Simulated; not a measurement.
## Si: single-point calculation

- system: Si (slab, 2 atoms in the cell)
- method: DFT, PBEsol, all-electron LAPW, scalar-relativistic, no spin polarisation

Figures and captions count atoms from 1; the log counts them from 0 in places.

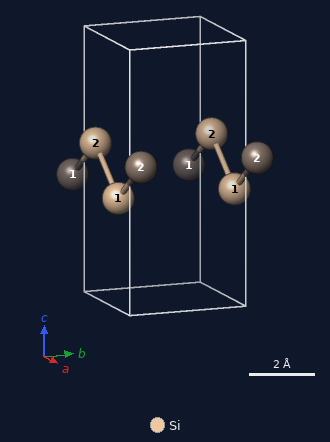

*The structure as given in the input (ball-and-stick view of the cell of the calculation, with the vacuum cut short, seen slightly off an axis; neighbours outside the cell are drawn fainter; atoms are numbered from 1 in the order of the input).*

**Input file**
```yaml
crystal:
  lattice:
    - [3.8424174389, 0.0, 0.0]
    - [0.0, 3.8424174389, 0.0]
    - [0.0, 0.0, 17.3585]
  atoms:
    - { symbol: Si, position: [0.75, 0.0, 0.460869323] }
    - { symbol: Si, position: [0.25, 0.0, 0.539130677] }
kpoints:
  mp_grid: { grid: [7, 7, 1] }
scf:
  occupations: { method: fermi_dirac, width: 0.02 }
hamiltonian:
  xc: pbesol
  pseudopotentials: { kind: all_electron, lapw: { basis_error: 0.001 } }
output:
  forces: true
  stress: true
  eigenvalues: true
  populations: true
  dos: { projected: true, de: 0.2, e_range: [-14, 8] }
efield:
  axis: 3
  amplitude: 0
  dipole_correction: true
```

Run on 1 thread of Intel Xeon (Sapphire Rapids), 64 GiB of memory available, shared host.

Launch command:
```bash
dft run input.yaml --threads 1 --pin off --max-ram 3584MiB --backend cpu --events-out ev --progress --plain --runs-dir out
```

**The program's output**
```
Si: projections on atomic orbitals take those of the free atom 1s2 2s2 2p6 3s2 3p2, of charge +0.00 (hamiltonian.pseudopotentials.projection_atoms)
LAPW: plane waves up to 7.585 Å⁻¹, error target 1.0e-3 eV per atom; small_component_spin mean_spin; Si in spheres of 1.176 Å, 12 of its electrons in bands, Dirac shells [] (how accurate: hamiltonian.pseudopotentials.lapw.basis_error, Limitations)
Engine: dft, x86_64-unknown-linux-gnu
Pseudopotentials: kind: all_electron
Pseudopotential: Si, LAPW, valence charge 12, lapw/all_electron/scalar/gaussian/Si, Koelling and Harmon's equation, gaussian nucleus
Functional definition: PBEsol
  exchange = pbesol_x
  correlation = pbesol_c
Crystal: 2 atoms, lattice volume = 256.284 Å³
Basis set: ecut = 219.22338569068916 eV, 1917 PW (Γ), exchange–correlation at level 2
Bands: 16, of which v1, the nominal top of the filled ones, is band 12 counted from 1 (11 counted from 0)
Symmetry: 4 space group operations
k-points: 16 of 49
Non-local potential: Si, projectors of the file, none
Initial density: superposition of atomic densities (neutral atoms: chi_scale 0, normalization atom)
Initial wavefunctions: plane waves of lowest kinetic energy (no species holds an atomic orbital)
Functional: x = pbesol(κ = 0.804, μ = 0.12345679012345678), c = pbesol(β = 0.046)
iter 1 solved again at ethr=3.29e-3 eV; its pass at ethr=1.00e-1 eV (dr2=7.90e-1 eV) is discarded
SCF iter   1: F=—  HF=-15752.962040 eV  |F-HF|=—  |Δ(HF+E_count)|=         —  Δρ=1.36e-2  dr2=8.47e-1  ethr=3.29e-3  p=-0.000 e·Å  D=-3.91e-15 V/Å  ΔV_dip=0.00 eV  dr2_dipole=1.34e-13  V_vac-E_F(+/−)=5.73/5.73 eV  ⟨swp⟩=3.6  Hψ=1658  notcnv=0
efield: sawtooth ramp at fractional position 0.9500 (placed from the atoms, in the widest stretch of the axis that holds none; the zero of the levels goes with the place), width 0.1000; the density the first Hamiltonian is built on has a dipole p = 0.000 e·Å; the dipole correction subtracts the counter field D = 2.44e-14 V/Å, which shifts the + side's vacuum level by -0.00 eV against the − side's; the planar-averaged density in the ramp window peaks in size at 4.2e-7 e/Å³
preconditioner: auto → LDOS  [insulator: Δε(μ)=0.086 eV  Ē_g=7.288 eV  σ=0.020 eV  W_gap=0.68  n_scr=30 (ndim 8)  ℏωp=6.6 eV  f_vac=0.685  D(μ)=2.21/eV (n_scr^D=6)  ε∞_Penn≈1.8  β→1.0]
iter 2 solved again at ethr=1.21e-4 eV; its pass at ethr=3.29e-3 eV (dr2=2.91e-2 eV) is discarded
SCF iter   2: F=—  HF=-15752.624417 eV  |F-HF|=—  |Δ(HF+E_count)|=   3.38e-1  Δρ=4.43e-3  dr2=2.90e-2  ethr=1.21e-4  p=0.000 e·Å  D=7.42e-7 V/Å  ΔV_dip=-0.00 eV  dr2_dipole=1.05e-12  V_vac-E_F(+/−)=4.86/4.86 eV  ⟨swp⟩=3.4  Hψ=1452  notcnv=0  defer=1
SCF iter   3: F=—  HF=-15752.647065 eV  |F-HF|=—  |Δ(HF+E_count)|=         —  Δρ=7.72e-4  dr2=4.95e-3  ethr=1.21e-4  p=0.000 e·Å  D=5.21e-8 V/Å  ΔV_dip=-0.00 eV  dr2_dipole=3.65e-13  V_vac-E_F(+/−)=4.72/4.72 eV  ⟨swp⟩=3.4  Hψ=800  notcnv=0  defer=3
the basis was enlarged: its passes take 184.3 KiB over the memory plan, 1 of 1 planned eigensolver slots
SCF iter   4: F=—  HF=-15752.646513 eV  |F-HF|=—  |Δ(HF+E_count)|=   5.52e-4  Δρ=2.98e-4  dr2=4.84e-4  ethr=2.06e-5  p=-0.000 e·Å  D=-2.17e-8 V/Å  ΔV_dip=0.00 eV  dr2_dipole=6.34e-14  V_vac-E_F(+/−)=4.63/4.63 eV  ⟨swp⟩=3.2  Hψ=804  notcnv=0
SCF iter   5: F=—  HF=-15752.646467 eV  |F-HF|=—  |Δ(HF+E_count)|=   4.52e-5  Δρ=5.31e-5  dr2=2.47e-5  ethr=2.01e-6  p=-0.000 e·Å  D=-3.22e-8 V/Å  ΔV_dip=0.00 eV  dr2_dipole=3.69e-14  V_vac-E_F(+/−)=4.59/4.59 eV  ⟨swp⟩=3.2  Hψ=775  notcnv=0  defer=3
SCF iter   6: F=—  HF=-15752.646476 eV  |F-HF|=—  |Δ(HF+E_count)|=   9.09e-6  Δρ=8.22e-6  dr2=3.44e-7  ethr=1.03e-7  p=0.000 e·Å  D=1.22e-8 V/Å  ΔV_dip=-0.00 eV  dr2_dipole=1.68e-14  V_vac-E_F(+/−)=4.58/4.58 eV  ⟨swp⟩=3.0  Hψ=713  notcnv=0
SCF iter   7: F=-15752.646477 eV  HF=-15752.646477 eV  |F-HF|=1.21e-7  |Δ(HF+E_count)|=   4.82e-8  Δρ=2.70e-6  dr2=1.88e-8  ethr=1.43e-9  p=-0.000 e·Å  D=-4.06e-9 V/Å  ΔV_dip=0.00 eV  dr2_dipole=3.50e-16  V_vac-E_F(+/−)=4.58/4.58 eV  ⟨swp⟩=3.1  Hψ=708  notcnv=0
SCF 1 converged in 7 iterations: F = -15752.646477 eV  dr2 = 1.88e-8
```

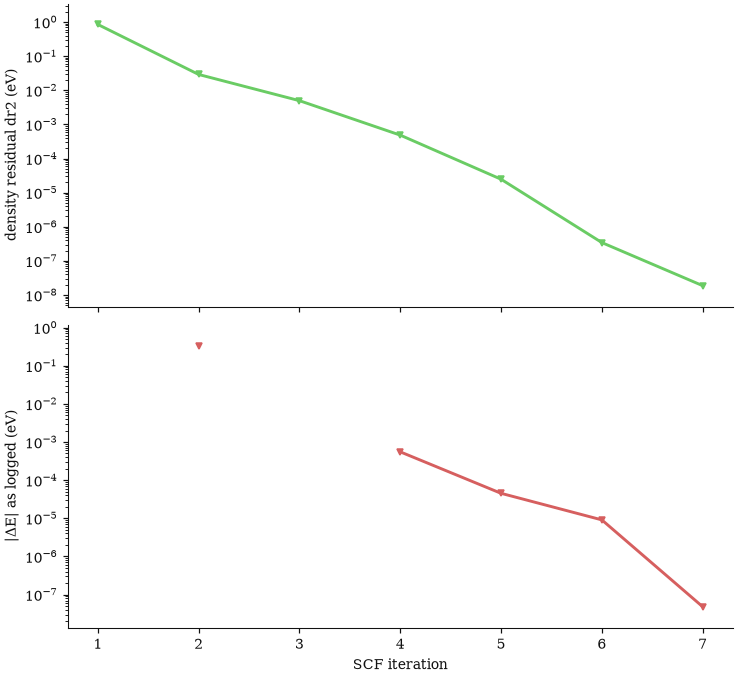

*Convergence of the self-consistent field: density residual dr2 and size of the energy change against the SCF iteration.*

The residual falls at every step.

```
SCF converged after 7 iterations
Free energy (F): -15752.646477 eV
Harris-Foulkes:  -15752.646477 eV  (|F-HF|=1.21e-7)
Internal energy: -15752.643929 eV  (E = F + TS)
E sigma→0 (E₀):  -15752.645203 eV
Entropy (-TS):   -0.002548 eV (-1.274 meV/atom)
Fermi energy:    -2.691840 eV
Dipole field:    D = -0.000000 V/Å  (p = -0.000000 e·Å, saw-weighted, corrected)
Work function:   Φ+ = 4.5784 eV   Φ− = 4.5784 eV
Levels:          The Fermi level and band energies are counted from a zero that moves with the ramp; work functions are not
--- Per-component energies (eV) ---
  E_band       = -1712.908802
  E_kinetic    = 15788.089608
  E_xc         = -1100.283058
  E_efield     = 0.000000  (sawtooth field / dipole correction)
  E_electrostatic = -30440.450479  (all electrons and nuclei)
  E_smearing   = -0.002548  (= −TS)
  E_closure    = 0.000000  (closes the sum)
  E_atoms      = -15744.421745  (free atoms, spherical and without spin; not in F)
  Σ components = -15752.646477   (vs F -15752.646477, Δ=0.00e0)
  Basis errors (estimates in eV, not in F): energy 5.3e-4 per atom: plane waves 5.0e-4 (3.1e-4 summed), levels above the bands 3.1e-102, relativity 1.0e-8, radial functions 3.5e-5, core shells 1.3e-11; eigenvalues (radial functions only) 8.7e-7; not estimated: angular momenta, meshes, grids; target (lapw.basis_error) 1.0e-3; muffin-tin radii Si 1.176 Å
--- Forces (eV/Å), atoms counted from 1 ---
  atom   1  Si     0.00000000     0.00000000     1.18974536
  atom   2  Si    -0.00000000     0.00000000    -1.18974538
  max |Σ_I F_I| component: 1.49e-8 eV/Å
--- Stress (GPa, compression-positive) ---
       -1.214839       0.000000      -0.000000
        0.000000      -1.359158       0.000000
       -0.000000       0.000000      -1.009149
  P = ⅓ Tr σ = -1.1944 GPa (-11.944 kbar)
--- Band table (eV; the first three rows and the last of 16) ---
  k-point 0: bands = ["-136.4980", "-136.4941", "-92.8402", "-92.8378", "-92.8055", "-92.7973", "-92.7184", "-92.6994", "-12.1966", "-6.7231", "-3.8505", "-2.2376", "-2.1936", "-0.6017", "1.6711", "1.7563"]
  k-point 1: bands = ["-136.4980", "-136.4941", "-92.8402", "-92.8378", "-92.8055", "-92.7973", "-92.7184", "-92.6994", "-12.1019", "-6.6048", "-3.7920", "-3.1703", "-2.0365", "-0.4878", "1.2215", "1.9390"]
  k-point 2: bands = ["-136.4980", "-136.4941", "-92.8402", "-92.8378", "-92.8055", "-92.7973", "-92.7184", "-92.6994", "-11.8670", "-6.3008", "-4.5206", "-3.6530", "-1.7573", "-0.2474", "-0.0788", "2.4916"]
  k-point 15: bands = ["-136.4965", "-136.4956", "-92.8393", "-92.8387", "-92.8029", "-92.8011", "-92.7104", "-92.7062", "-9.9703", "-8.7213", "-3.8153", "-3.7784", "-2.8616", "-2.6472", "2.1585", "2.2171"]
--- Löwdin populations: 2 sites ---
  site symbol       q [e]
     0     Si     13.9555
     1     Si     13.9555
  spilling = 0.003176 (of n_electrons = 28.000000)
```

**File dos.tsv**
```
# E-E_F[eV]	g_bin_mean(E)[states/eV]	N(E)
# format = dft-dos/2
# fermi_ev = -2.691840
# fermi_mp_grid = 7 7 1
# fermi_mp_shift = 0 0 0
# tetrahedron_fermi_ev = -2.667740
# g_bin_mean(E): the states in a bin one row spacing wide, centred on E, divided by that spacing. States that the method places at a single energy (under output.dos.method: tetrahedron, those of a tetrahedron whose four corners have one energy) are counted whole in the row whose bin holds that energy (on the edge of two bins, in the lower row). The sum of g_bin_mean over a run of rows, times the row spacing, is the number of states from half a spacing under the first of them to half a spacing over the last (a plain sum, not the trapezoid rule).
-14.000000	0.000000e0	1.600000e1
-13.800000	0.000000e0	1.600000e1
-13.600000	0.000000e0	1.600000e1
-13.400000	0.000000e0	1.600000e1
-13.200000	0.000000e0	1.600000e1
-13.000000	0.000000e0	1.600000e1
-12.800000	0.000000e0	1.600000e1
-12.600000	0.000000e0	1.600000e1
-12.400000	0.000000e0	1.600000e1
-12.200000	0.000000e0	1.600000e1
-12.000000	0.000000e0	1.600000e1
-11.800000	0.000000e0	1.600000e1
-11.600000	0.000000e0	1.600000e1
-11.400000	0.000000e0	1.600000e1
-11.200000	0.000000e0	1.600000e1
-11.000000	0.000000e0	1.600000e1
-10.800000	0.000000e0	1.600000e1
-10.600000	0.000000e0	1.600000e1
-10.400000	0.000000e0	1.600000e1
-10.200000	0.000000e0	1.600000e1
-10.000000	0.000000e0	1.600000e1
-9.800000	0.000000e0	1.600000e1
-9.600000	5.234472e-4	1.600000e1
-9.400000	7.826943e-1	1.604948e1
-9.200000	1.069890e0	1.626283e1
-9.000000	1.393522e0	1.649356e1
-8.800000	1.306400e0	1.680052e1
-8.600000	8.761222e-1	1.700100e1
-8.400000	7.746674e-1	1.716584e1
-8.200000	6.558446e-1	1.731027e1
-8.000000	6.166311e-1	1.743360e1
-7.800000	1.004965e0	1.757366e1
-7.600000	6.965374e-1	1.776969e1
-7.400000	5.668317e-1	1.789625e1
-7.200000	2.553712e-1	1.800000e1
-7.000000	0.000000e0	1.800000e1
-6.800000	0.000000e0	1.800000e1
-6.600000	3.208803e-1	1.800000e1
-6.400000	5.633597e-1	1.812407e1
-6.200000	6.237317e-1	1.823583e1
-6.000000	7.091682e-1	1.840369e1
-5.800000	3.973923e-1	1.848317e1
-5.600000	3.973537e-1	1.856264e1
-5.400000	3.973151e-1	1.864211e1
-5.200000	3.998457e-1	1.872157e1
-5.000000	4.568006e-1	1.880624e1
-4.800000	4.990857e-1	1.890212e1
-4.600000	5.409502e-1	1.900570e1
-4.400000	5.585036e-1	1.911705e1
-4.200000	6.716788e-1	1.922867e1
-4.000000	1.284504e0	1.945386e1
-3.800000	7.966782e-1	1.964667e1
-3.600000	6.985281e-1	1.979616e1
-3.400000	6.842242e-1	1.994732e1
-3.200000	0.000000e0	2.000000e1
-3.000000	0.000000e0	2.000000e1
-2.800000	0.000000e0	2.000000e1
-2.600000	4.905584e-1	2.003894e1
-2.400000	4.960385e-1	2.013810e1
-2.200000	1.524778e0	2.032744e1
-2.000000	2.251137e0	2.071634e1
-1.800000	2.193253e0	2.117317e1
-1.600000	2.570123e0	2.168537e1
-1.400000	1.941774e0	2.210629e1
-1.200000	1.809294e0	2.246794e1
-1.000000	1.244233e0	2.280014e1
-0.800000	1.145156e0	2.299010e1
-0.600000	1.457420e0	2.329317e1
-0.400000	7.245875e-1	2.349959e1
-0.200000	1.417699e0	2.363985e1
-0.000000	1.433878e0	2.397059e1
0.200000	1.206496e0	2.426375e1
0.400000	1.113983e0	2.449267e1
0.600000	2.945765e0	2.484742e1
0.800000	2.296862e0	2.543713e1
1.000000	1.778546e0	2.584236e1
1.200000	1.386736e0	2.621121e1
1.400000	7.526562e-1	2.636048e1
1.600000	1.151425e0	2.653627e1
1.800000	7.189798e-1	2.673999e1
2.000000	5.996841e-1	2.687400e1
2.200000	7.040534e-1	2.699268e1
2.400000	9.431456e-1	2.716691e1
2.600000	7.107301e-1	2.732946e1
2.800000	8.481383e-1	2.748190e1
3.000000	8.527280e-1	2.765999e1
3.200000	8.635904e-1	2.782581e1
3.400000	1.075479e0	2.801540e1
3.600000	7.999816e-1	2.822490e1
3.800000	2.182188e0	2.845068e1
4.000000	2.719761e0	2.906649e1
4.200000	1.461293e0	2.942372e1
4.400000	1.633520e0	2.970553e1
4.600000	2.188533e0	3.011032e1
4.800000	2.255288e0	3.053702e1
5.000000	2.975521e0	3.108063e1
5.200000	2.474799e0	3.164745e1
5.400000	3.511671e-1	3.191314e1
5.600000	1.984404e-1	3.195978e1
5.800000	1.105793e-1	3.199252e1
6.000000	0.000000e0	3.200000e1
6.200000	0.000000e0	3.200000e1
6.400000	0.000000e0	3.200000e1
6.600000	0.000000e0	3.200000e1
6.800000	0.000000e0	3.200000e1
7.000000	0.000000e0	3.200000e1
7.200000	0.000000e0	3.200000e1
7.400000	0.000000e0	3.200000e1
7.600000	0.000000e0	3.200000e1
7.800000	0.000000e0	3.200000e1
8.000000	0.000000e0	3.200000e1
```

**File populations.tsv**
```
# site	symbol	l	j	q
# orbitals = lowdin
# n_electrons = 28.000000
# spilling = 0.003176
# projection_atom_Si: 1s2 2s2 2p6 3s2 3p2
0	Si	0_1S	-	1.999896
0	Si	0_2S	-	1.991982
0	Si	0_3S	-	1.537454
0	Si	1_2P	-	5.998512
0	Si	1_3P	-	2.427699
1	Si	0_1S	-	1.999896
1	Si	0_2S	-	1.991982
1	Si	0_3S	-	1.537454
1	Si	1_2P	-	5.998512
1	Si	1_3P	-	2.427699
```

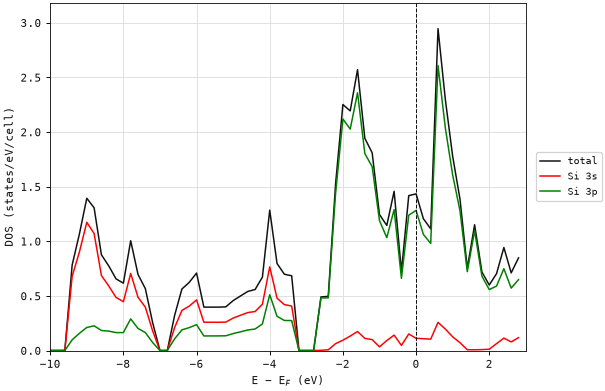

*Density of states (projected on atomic shells), with energies from the Fermi level.*

There are states at the Fermi level: a metal at this level of theory.

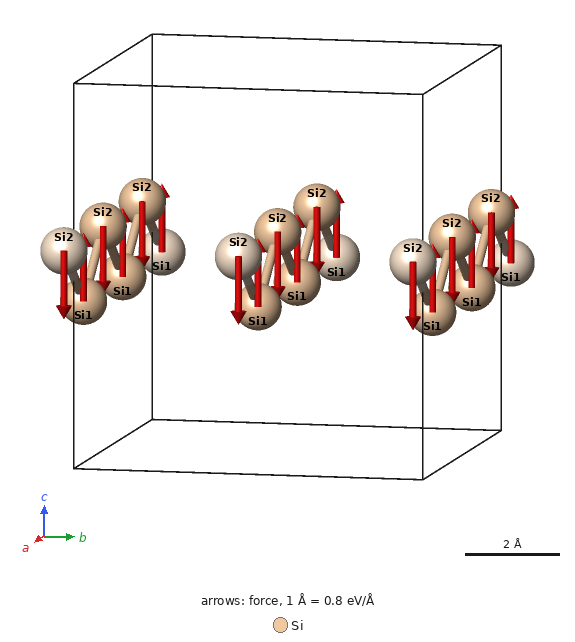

*Forces on the atoms as red arrows (ball-and-stick view of the 2 × 2 repeat of the cell, with the vacuum cut short, seen slightly off an axis; neighbours outside the cell are drawn fainter; atoms are numbered from 1 in the order of the input).*

The largest act on Si1, Si2 (1.19 eV/Å). The geometry is not a stationary point of this energy.

**Summary**

| quantity | value |
| --- | --- |
| outcome | converged |
| electrons in bands | 24 |
| free energy | −15752.6465 eV |
| Fermi energy | −2.692 eV |
| electronic character | metal |
| largest force (length of the vector) | 1.190 eV/Å |
| wall time | 15 s |
| peak memory | 0.48 GiB |
